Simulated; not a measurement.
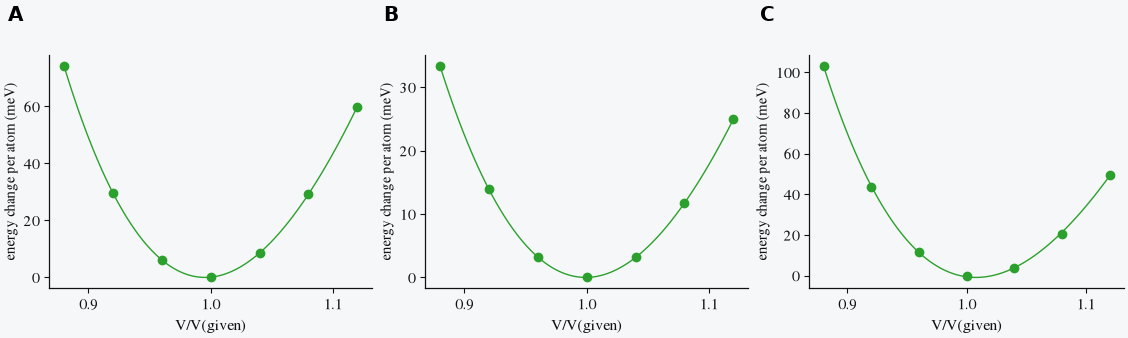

Each panel shows the energy change per atom against V/V(given) for one of these solids: P, Pm-3m (No. 221), 14.6 Å³/atom; Sr, P6_3/mmc (No. 194), 55.3 Å³/atom; Ti, Pm-3m (No. 221), 18.5 Å³/atom.

Method: plane-wave DFT, scalar-relativistic PAW made under PBE with cores redone for the functional, no dispersion; the given relaxed cell is scaled uniformly, energy at zero smearing counts from the unscaled cell, pressure at the given Fermi-Dirac smearing is positive in compression. Level: PBE, no spin polarisation.

Match the panels to the solids.

A is Ti (energy change per atom from 0.00 meV to 74.24 meV, V0 18.42 Å³/atom, B0 79.9 GPa); B is Sr (energy change per atom from 0.00 meV to 33.34 meV, V0 55.25 Å³/atom, B0 11.5 GPa); C is P (energy change per atom from 0 meV to 103 meV, V0 14.71 Å³/atom, B0 108 GPa).

Run times: 21 timed runs behind this (PBE equation of state) took 1.3 to 9.5 s of wall time each (median 2.1 s), on one thread of Intel Xeon Platinum 8259CL (Skylake/Cascade Lake). The hosts were shared, and the program was a development build.
